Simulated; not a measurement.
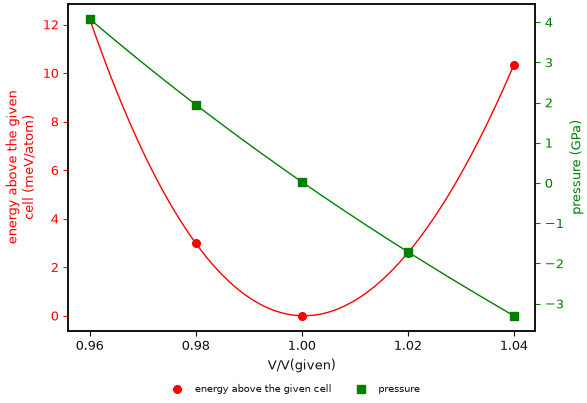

Calculation: plane-wave density functional theory, PAW datasets, Gaussian smearing 0.05 eV: equation of state, the given zero-pressure cell scaled in volume with shape and atoms relaxed. Level: RPBE, no spin polarisation. The state reached is without moments.

```
                setting   value
exact exchange fraction       0
          fraction rule   fixed
     exchange screening   0 1/Å
            wave cutoff  420 eV
                 k mesh   4×6×4
```

Cell as given: a = 7.983 Å, b = 4.173 Å, c = 5.933 Å, α = 90.00°, β = 90.00°, γ = 90.00°; 8 atoms.

Caption: Energy above the given cell and pressure against V/V(given) for ThSi, space group Pnma (No. 62) (cell built by us, not taken from a database).

V(given) is 24.71 Å³/atom.

The energy above the given cell is 12.23 meV/atom at V/V(given) 0.96 and 10.33 meV/atom at 1.04; the lowest computed point is at V/V(given) 1.00 (0.00 meV/atom). The pressure falls from 4.08 GPa at V/V(given) 0.96 to −3.30 GPa at 1.04, and changes sign near 1.00. The bulk modulus is 91.1 GPa. The bulk modulus pressure slope is 3.82. The gap on the k mesh is 0 eV.

Keep in mind: no spin-orbit coupling, which matters for these elements.

Timing: 5 of the runs behind this (RPBE fixed-volume relaxation; inputs of 8 atoms) took 15 to 19 s of wall time each (median 17 s), on 8 threads of Arm Neoverse V1. Launch command: `dft run input.yaml --threads 8 --pin off --max-ram 12288MiB --backend cpu --events-out ev --progress --plain --runs-dir out`. The hosts were shared, so the times are rough. The program was a development build.
